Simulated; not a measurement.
Input file:

```
crystal:
  lattice:
    - [0.0, 2.7753050052, 2.7753050052]
    - [2.7753050052, 0.0, 2.7753050052]
    - [2.7753050052, 2.7753050052, 0.0]
  atoms:
    - { symbol: Ti, position: [0.5, 0.5, 0.5] }
    - { symbol: P, position: [0.75, 0.75, 0.75] }
basis:
  ecutwfc: 420
kpoints:
  mp_grid: { grid: [18, 18, 18] }
hamiltonian:
  xc: pbe
scf:
  occupations: { method: gaussian, width: 0.1 }
output:
  forces: true
  stress: true
  eigenvalues: true
  write_density: true
  write_potential: true
  elf: true
  volumetric_format: npy
relax:
  adjacent_minimum: "off"
  f_tol: 0.01
  max_steps: 80
  cell: { stress_tol: 0.05 }
```

Command:

```sh
dft run input.yaml --threads 1 --pin off --max-ram 2048MiB --backend cpu --events-out ev --progress --plain --runs-dir out
```

Below, planes, directions and counts refer to the conventional cell (a = 5.55 Å, b = 5.55 Å, c = 5.55 Å, α = 90.00°, β = 90.00°, γ = 90.00°).

The fields are those of the run's last geometry, not of the input's.

Space group F-43m; a structure generated by program, which may or may not match a known phase; computed without spin polarisation.

Level of theory: DFT PBE, scalar-relativistic, plane waves, PAW.

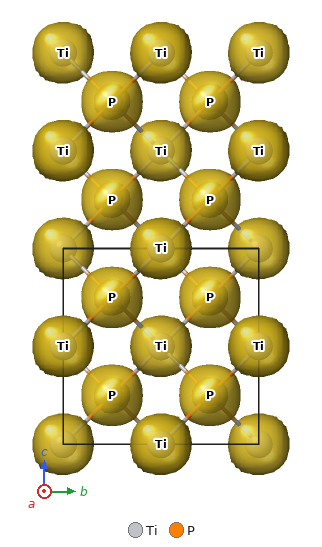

TiP. Isosurface of the valence pseudo-density at 0.6 e/Å³ (yellow), seen along the a axis. Sticks mark near contacts.

In a PAW calculation such maps are meaningful between the atoms, not at the nuclei.

**How is the density connected at this value?**

At this value the density breaks into separate islands; it holds about 60 % of the electrons treated as valence (semicore included). It bridges none of the near contacts. It is pinched off along the sampled Ti–P (2.40 Å) contacts. On the grid the lowest density along these lines, outside the cores, is 0.49 e/Å³ (Ti–P, 2.40 Å).

Cost: the PBE cell relaxation behind this (2 atoms in its input) took 28 s on one thread of Arm Neoverse V2, with a peak memory of 0.43 GiB. The host was shared with other jobs. The program was a development build.
